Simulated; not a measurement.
The calculation's input:

```
crystal:
  lattice:
    - [3.5317454115, 0.0, 0.0]
    - [-1.7658727057, 3.0585812461, 0.0]
    - [0.0, 0.0, 5.9162927615]
  atoms:
    - { symbol: Mg, position: [0.0, 0.0, 0.0] }
    - { symbol: Cl, position: [0.3333333333, 0.6666666667, 0.2368017777] }
    - { symbol: Cl, position: [0.6666666667, 0.3333333333, 0.7631982223] }
kpoints:
  mp_grid: { grid: [12, 12, 4] }
  band_path:
    path:
      - [0.0, 0.0, 0.0]
      - [0.5, 0.0, 0.0]
      - [0.3333333333, 0.3333333333, 0.0]
      - [0.0, 0.0, 0.5]
      - [0.5, 0.0, 0.5]
      - [0.3333333333, 0.3333333333, 0.5]
      - [-0.041667, 0.020833, 0.0]
    npoints: 1
hamiltonian:
  xc: r2scan
scf:
  occupations: { method: fixed }
  n_extra_bands: 4
output:
  forces: true
  stress: true
  eigenvalues: true
  write_density: true
  write_potential: true
  elf: true
  volumetric_format: npy
```

Command:

```sh
dft run input.yaml --threads 2 --pin off --max-ram 2211MiB --backend cpu --events-out ev --progress --plain --runs-dir out
```

Below, planes, directions and counts refer to the conventional cell (a = 3.53 Å, b = 3.53 Å, c = 5.92 Å, α = 90.00°, β = 90.00°, γ = 120.00°).

Space group P-3m1; started from the 1T (CdI2) bulk prototype, which need not be the ambient phase; changed on purpose from its base cell (epitaxial xy strain -2.5%); computed pressure about 2 GPa in this cell.

The calculation used an electronic-structure code, DFT, r2SCAN, plane waves, PAW.

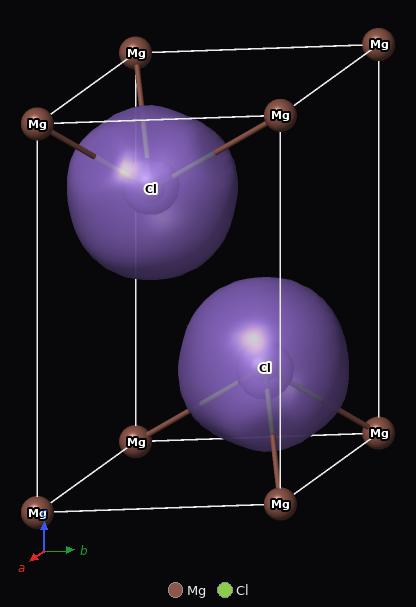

MgCl2. Isosurface of the electron localisation function at 0.7 (purple), seen slightly off an axis. Core shells and regions of very low density are left out. Sticks mark near contacts.

Core electrons are frozen (PAW), and the valence fields are smoothed inside the atomic spheres.

Identify the bonds, lone pairs and shells in this picture.

The ELF exceeds this value in two regions wrapped around Cl (the valence shell of each), counted in one cell of 3 atoms. Regions shared between cells count once. Along the contacts the grid gives the following. Mg–Cl (2.47 Å): the ELF peaks at about 0.90 in the valence shell of Cl, 0.9 Å from its nucleus, and falls to about 0.05 next to Mg (an ionic contact with no shared pair).

The r2SCAN single point behind this (3 atoms in its input) needed 5.3 s of wall time on 2 threads (processor not recorded). The program was a development build.
